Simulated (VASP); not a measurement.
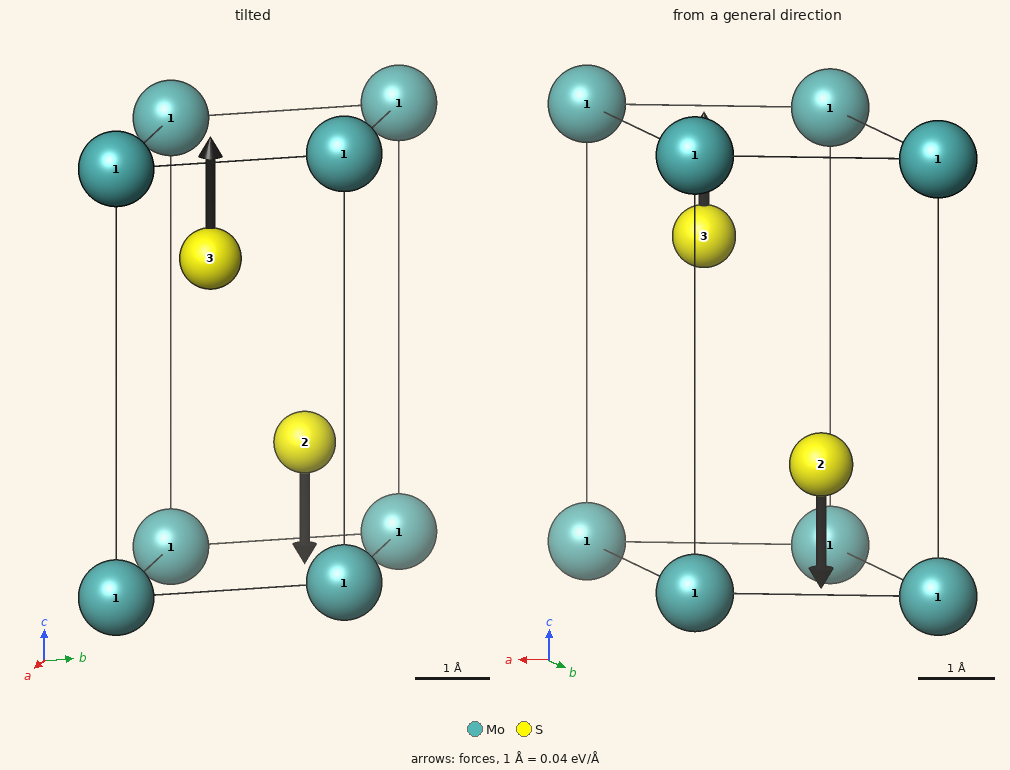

The crystal in a spheres-only representation, seen slightly off an axis and from a general direction. The lines enclose the simulation cell; boundary atoms appear with their images. The arrows are the computed forces on the atoms.

System: MoS$_{2}$. Electronic-structure method: DFT, r2SCAN, plane waves, PAW (VASP). Parameters: a kinetic-energy cutoff of 520 eV, a 12×12×4 k-point grid, Fermi-Dirac smearing of 0.02 eV.

**Is the structure at a minimum of the energy?**

No. The atoms still feel forces of up to about 0.052 eV/Å, above a usual threshold of 0.01 to 0.03 eV/Å.

**Which atom is furthest from force balance?**

S2 and S3, about 0.052 eV/Å.

The model was built from a structure type filled with these elements by a generator (whether the compound takes this form wasn't checked). Earlier steps of the study may have refined or changed the cell and positions. It went into a calculation with VASP.

Run time: the r2SCAN single point behind this (3 atoms in its input) took 85 s (wall time) on one MPI rank of Intel Xeon 6975P-C. Launch command: `mpirun -np 1 vasp_std`. The host was shared with other jobs, which can slow a run.
